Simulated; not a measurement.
## Band-structure calculation of NbB₂

System: NbB₂ (P6/mmm, 3 atoms in the cell).
Method: DFT LDA, scalar-relativistic, plane waves, PAW, no spin polarisation.

The structure was made by a generator, so it may or may not be a known phase. Figures and captions count atoms from 1; the log counts them from 0 in places.

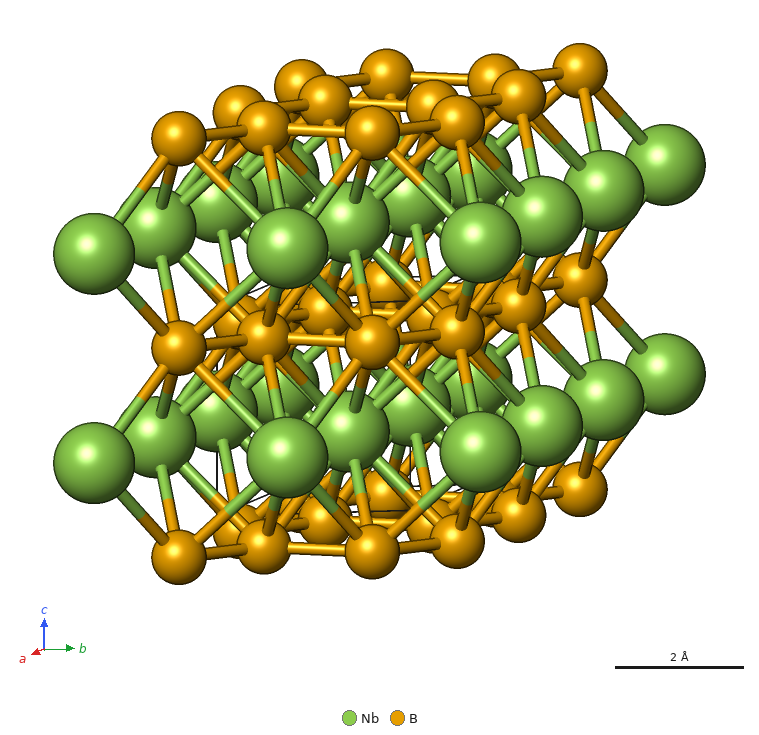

*The input geometry (ball-and-stick view of the cell of the calculation, repeated 3 × 2 × 2, seen slightly off an axis).*

Near neighbours in the crystal (not all of them lie inside the picture): Nb has 12 B at 2.45 Å; B has 3 B at 1.79 Å and 6 Nb at 2.45 Å.

### Summary

```json
{"quantity": "outcome", "value": "converged"}
{"quantity": "space group (tolerance 0.01 Å)", "value": "P6/mmm (191)"}
{"quantity": "electrons treated", "value": "19"}
{"quantity": "free energy", "value": "−4744.4608 eV"}
{"quantity": "Fermi energy", "value": "18.090 eV"}
{"quantity": "gap on the k-point mesh", "value": "none (metallic)"}
{"quantity": "pressure", "value": "−11.00 GPa"}
{"quantity": "largest force (length of the vector)", "value": "under 0.001 eV/Å"}
{"quantity": "hardware", "value": "1 thread of Arm Neoverse V1, 24 GiB of memory available, shared host"}
{"quantity": "wall time", "value": "37 s"}
{"quantity": "peak memory", "value": "0.4 GiB"}
```

### Remarks

The cell is under a tension of 11.0 GPa at this level, so it is not at its volume of zero pressure.

### Input
```yaml
crystal:
  lattice:
    - [3.1087978407, 0.0, 0.0]
    - [-1.5543989204, 2.6922979053, 0.0]
    - [0.0, 0.0, 3.32752614]
  atoms:
    - { symbol: Nb, position: [0.0, 0.0, 0.5] }
    - { symbol: B, position: [0.3333333333, 0.6666666667, 0.0] }
    - { symbol: B, position: [0.6666666667, 0.3333333333, 0.0] }
basis:
  ecutwfc: 420
kpoints:
  mp_grid: { grid: [18, 18, 14] }
  band_path:
    path:
      - [[0.0, 0.0, 0.0], [0.5, 0.0, 0.0], [0.33333333, 0.33333333, 0.0], [0.0, 0.0, 0.0], [0.0, 0.0, 0.5], [0.5, 0.0, 0.5], [0.33333333, 0.33333333, 0.5], [0.0, 0.0, 0.5]]
      - [[0.5, 0.0, 0.5], [0.5, 0.0, 0.0]]
      - [[0.33333333, 0.33333333, 0.5], [0.33333333, 0.33333333, 0.0]]
    npoints: 14
hamiltonian:
  xc: lda
scf:
  occupations: { method: gaussian, width: 0.1 }
  n_extra_bands: 7
output:
  forces: true
  stress: true
  eigenvalues: true
  populations: true
  dos: { projected: true, de: 0.02, nscf_kmesh: { grid: [22, 22, 17] } }
  bader: true
  write_density: true
  write_potential: true
  elf: true
  volumetric_format: npy
```

Command:
```bash
dft run input.yaml --threads 1 --pin off --max-ram 2048MiB --backend cpu --events-out ev --progress --plain --runs-dir out
```

### Log
```
scf.n_extra_bands = 7 over 10 filled bands (N_el = 19.0): the run solves 17 bands
Engine: dft, aarch64-unknown-linux-gnu
Pseudopotentials: kind: paw
Pseudopotential: Nb, paw, valence charge 13, recommended cutoff 420 eV (normal), Nb.paw
Pseudopotential: B, paw, valence charge 3, recommended cutoff 420 eV (normal), B.paw
Functional definition: SPW92
  exchange = slater_x
  correlation = pw_c
Crystal: 3 atoms, lattice volume = 27.851 Å³
Basis set: ecut = 420 eV, 551 PW (Γ)
Bands: 17, of which v1, the nominal top of the filled ones, is band 10 counted from 1 (9 counted from 0)
Symmetry: 24 space group operations
Space group: P6/mmm (ITA 191), of the structure as read, at distance tolerance 3.0e-5 Å
k-points: 296 of 4536
Non-local potential: Nb, projectors of the file, l = 0: 3, l = 1: 2, l = 2: 2, l = 3: 1
Non-local potential: B, projectors of the file, l = 0: 2, l = 1: 2, l = 2: 1
PAW form: soft (Blöchl's): semilocal exchange-correlation on the pseudo side does not see the compensation charge
PAW frozen core: Nb, regenerated for the run's functional, and the local potential with it (the file was generated under x = pbe(κ = 0.804, μ = 0.2195149727645171), c = pbe(β = 0.06672455060314922))
PAW frozen core: B, regenerated for the run's functional, and the local potential with it (the file was generated under x = pbe(κ = 0.804, μ = 0.2195149727645171), c = pbe(β = 0.06672455060314922))
PAW one-centre angular grid: Nb, 590 points (default); XC on 64 Gauss nodes
PAW one-centre angular grid: B, 110 points (default); XC on 64 Gauss nodes
Initial density: superposition of atomic densities (neutral atoms: chi_scale 0, normalization atom), corrected by the library's trained network
Initial wavefunctions: pseudopotential atomic-orbital guess
Functional: x = slater, c = lda
SCF iter   1: F=—  HF=-4744.462208 eV  |F-HF|=—  |Δ(HF+E_count)|=         —  Δρ=5.77e-3  dr2=4.98e-3  ethr=1.77e-3  ⟨swp⟩=5.0  Hψ=26006  notcnv=0  defer=19
preconditioner: auto → none  [metal: Δε(μ)=0.004 eV  Ē_g=11.519 eV  σ=0.100 eV  W_gap=0.02  n_scr=8 (ndim 8)  ℏωp=23.3 eV  f_vac=0.000  D(μ)=1.27/eV (n_scr^D=8)  sad-step TF]
SCF iter   2: F=—  HF=-4744.461346 eV  |F-HF|=—  |Δ(HF+E_count)|=   8.63e-4  Δρ=3.49e-3  dr2=2.51e-3  ethr=2.62e-5  ⟨swp⟩=1.1  Hψ=7521  notcnv=0  defer=36
SCF iter   3: F=—  HF=-4744.460787 eV  |F-HF|=—  |Δ(HF+E_count)|=   5.58e-4  Δρ=4.91e-4  dr2=5.06e-5  ethr=1.32e-5  ⟨swp⟩=2.7  Hψ=7256  notcnv=0  defer=36
SCF iter   4: F=—  HF=-4744.460774 eV  |F-HF|=—  |Δ(HF+E_count)|=   1.35e-5  Δρ=1.32e-4  dr2=3.36e-6  ethr=2.67e-7  ⟨swp⟩=2.5  Hψ=7332  notcnv=0  defer=36
iter 5 did not close the SCF: its close was put off for the readings that it lacked (scf_convergence_deferred on its scf_iter line)
SCF iter   5: F=-4744.460772 eV  HF=-4744.460772 eV  |F-HF|=1.48e-8  |Δ(HF+E_count)|=   1.38e-6  Δρ=1.40e-5  dr2=2.81e-8  ethr=1.77e-8  ⟨swp⟩=2.0  Hψ=7208  notcnv=0  defer=36
SCF iter   6: F=-4744.460772 eV  HF=-4744.460772 eV  |F-HF|=4.89e-10  |Δ(HF+E_count)|=   7.51e-9  Δρ=2.51e-6  dr2=8.37e-10  ethr=1.48e-10  ⟨swp⟩=8.0  Hψ=28734  notcnv=0
SCF 1 converged in 6 iterations: F = -4744.460772 eV  dr2 = 8.37e-10
  greatest PAW one-centre occupation: 0.997 electrons in one spin orbital (limit 2), on the Nb atom at site 0 (counted from 0), in its partial waves of l = 0
NSCF: frozen V_eff on 129 k-points
NSCF: frozen V_eff on 468 k-points
SCF converged after 6 iterations
Free energy (F): -4744.460772 eV
Harris-Foulkes:  -4744.460772 eV  (|F-HF|=4.89e-10)
Internal energy: -4744.454415 eV  (E = F + TS)
E sigma→0 (E₀):  -4744.457594 eV
Entropy (-TS):   -0.006357 eV (-2.119 meV/atom)
Fermi energy:    18.090497 eV
--- Per-component energies (eV) ---
  E_band       = -24.946933
  E_kinetic    = 497.588183
  E_local      = -718.775671  (includes V_loc(G=0)·N_el)
  E_nonlocal   = 146.224607
  E_hartree    = 229.509128
  E_xc         = -241.061095
  E_vxc        = -292.273270  (∫ρ·V_xc dr)
  E_paw        = -3110.032580  (= ΣΔE_a)
  E_vpaw       = -116.729417  (= ΣTr[D̂ρ^β])
  E_aug_tail   = 0.000002  (compensation charges beyond the density's cutoff)
  E_ewald      = -1548.424351
  E_core_change = 0.517363  (= ΣΔE_core)
  E_smearing   = -0.006357  (= −TS)
  E_closure    = 0.000000  (closes the sum)
  Σ components = -4744.460772   (vs F -4744.460772, Δ=0.00e0)
--- Forces (eV/Å), atoms counted from 1 ---
  atom   1  Nb    -0.00000000     0.00000000     0.00000000
  atom   2  B      0.00000000    -0.00000000    -0.00000000
  atom   3  B      0.00000000     0.00000000     0.00000000
  max |Σ_I F_I| component: 1.30e-16 eV/Å
--- Stress (GPa, compression-positive) ---
      -10.883663       0.000000       0.000000
        0.000000     -10.883663      -0.000000
        0.000000      -0.000000     -11.236696
  P = ⅓ Tr σ = -11.0013 GPa (-110.013 kbar)
--- Band table (eV; the first three rows and the last of 296) ---
  k-point 0: bands = ["-37.5355", "-13.7789", "-13.3349", "-13.3349", "3.9835", "13.8049", "13.8049", "13.8410", "14.9478", "19.3000", "19.3000", "21.1248", "21.1248", "22.3482", "22.3482", "22.5052", "25.5510"]
  k-point 1: bands = ["-37.5344", "-13.7968", "-13.3335", "-13.3335", "4.0653", "13.4648", "13.8615", "13.8615", "15.2820", "18.9751", "18.9751", "20.9474", "20.9474", "22.4956", "22.7968", "22.7968", "25.5441"]
  k-point 2: bands = ["-37.5314", "-13.8466", "-13.3295", "-13.3295", "4.3034", "12.7576", "14.0307", "14.0307", "15.8840", "18.3217", "18.3217", "20.4608", "20.4608", "22.4691", "23.8148", "23.8148", "25.5260"]
  k-point 295: bands = ["-37.4169", "-13.9353", "-13.7944", "-13.7944", "8.0718", "8.0718", "11.9551", "13.8123", "13.8123", "20.2406", "22.6390", "22.6390", "23.0623", "23.0623", "23.7526", "27.0687", "27.0687"]
--- Löwdin populations: 3 sites ---
  site symbol       q [e]
     0     Nb     12.3981
     1      B      3.2815
     2      B      3.2815
  spilling = 0.002049 (of n_electrons = 19.000000)
--- Bader charges: 3 sites ---
  site symbol  charge [e]  shift [e]
     0     Nb      1.2566     0.0010
     1      B     -0.6283     0.0005
     2      B     -0.6283     0.0005
  estimated error of the sums over rays = 6.8e-4 e
```

### File bader_charges.tsv
```
# site	symbol	x_ang	y_ang	z_ang	partial_charge_e	electrons	volume_ang3	relative_density_drop	shared_charge_e	partial_wave_shift_e
# quadrature_error_electrons = 6.8e-4
0	Nb	0.0000	0.0000	1.6638	1.25656	39.74344	11.88	-	1.25656	0.00096
1	B	0.0000	1.7949	0.0000	-0.62828	5.62828	7.99	-	-0.62828	0.00048
2	B	1.5544	0.8974	0.0000	-0.62827	5.62827	7.99	-	-0.62827	0.00048
```

### File populations.tsv
```
# site	symbol	l	j	q
# orbitals = lowdin
# n_electrons = 19.000000
# spilling = 0.002049
0	Nb	0_4S	-	1.882334
0	Nb	0_5S	-	0.364972
0	Nb	1_4P	-	5.981362
0	Nb	2_4D	-	4.169465
1	B	0_2S	-	0.673286
1	B	1_2P	-	2.608179
2	B	0_2S	-	0.673286
2	B	1_2P	-	2.608179
```

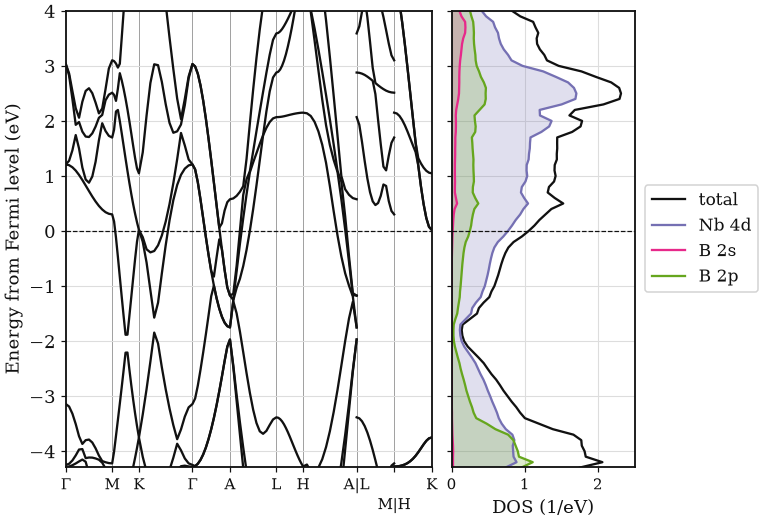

*Band structure along Γ–M–K–Γ–A–L–H–A|L–M|H–K and density of states (projected on Löwdin-orthogonalised atomic shells), with energies from the Fermi level.*

Bands cross the Fermi level: a metal at this level of theory.

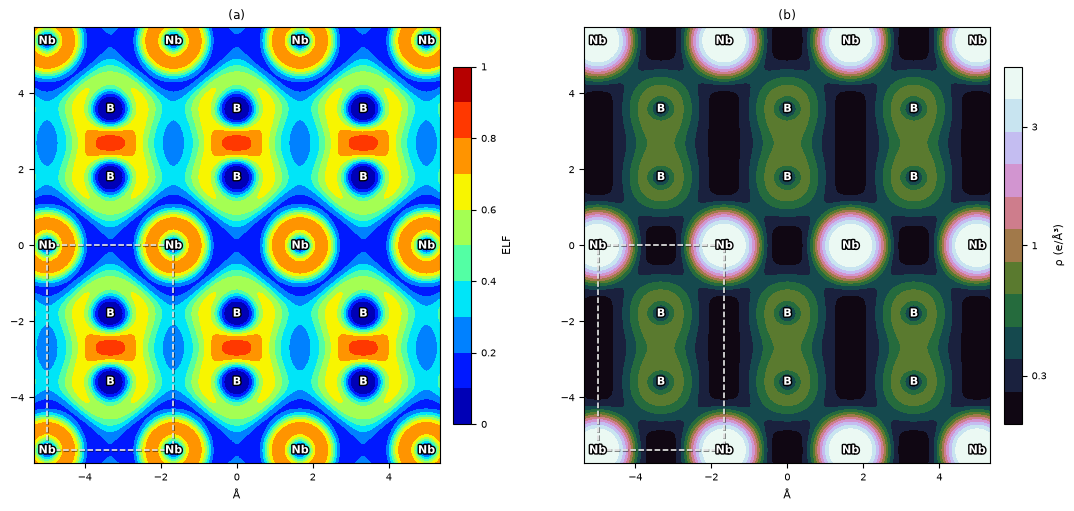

*(a) electron localisation function; (b) valence pseudo-density on the (110) plane of the conventional cell.*

Atoms in the plane: Nb and B. Nb–B (2.45 Å): ρ at the midpoint is about 0.39 e/Å³; the ELF is about 0.20 at the midpoint. Away from the nuclei the density in this plane falls to 0.19 e/Å³ at its lowest. The strong features right at Nb lie inside the PAW spheres (semicore, d or f shells) and say nothing about bonding. The fields are those of the smooth PAW valence density.

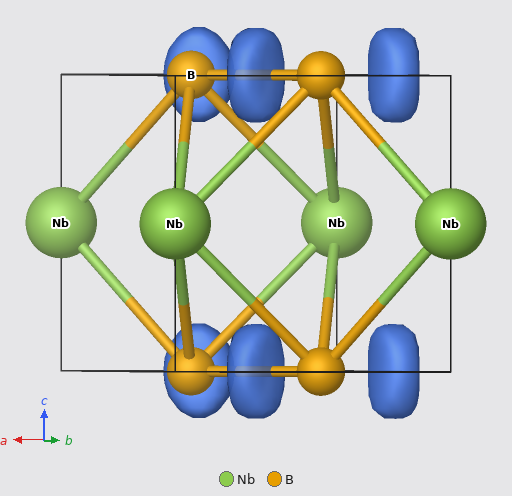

*Isosurface of the electron localisation function at 0.75 (blue), seen at an oblique angle. Core shells and regions of very low density are left out. Sticks mark near contacts. The outline is the cell set on symmetry axes.*

The ELF exceeds this value in three regions between bonded B–B atoms (shared pairs), counted in one cell of 3 atoms. Along the contacts the grid gives the following. Nb–B (2.45 Å): the ELF is about 0.20 at the midpoint.

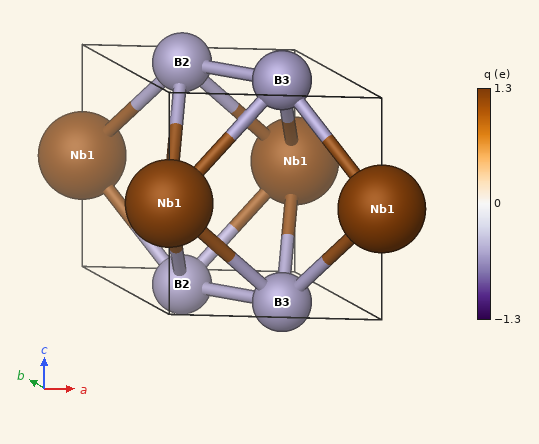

*Bader charges, as the colour of each atom (ball-and-stick view of the cell of the calculation, seen slightly off an axis; atoms are numbered from 1 in the order of the input).*

By element: Nb +1.26 and B −0.63 e.
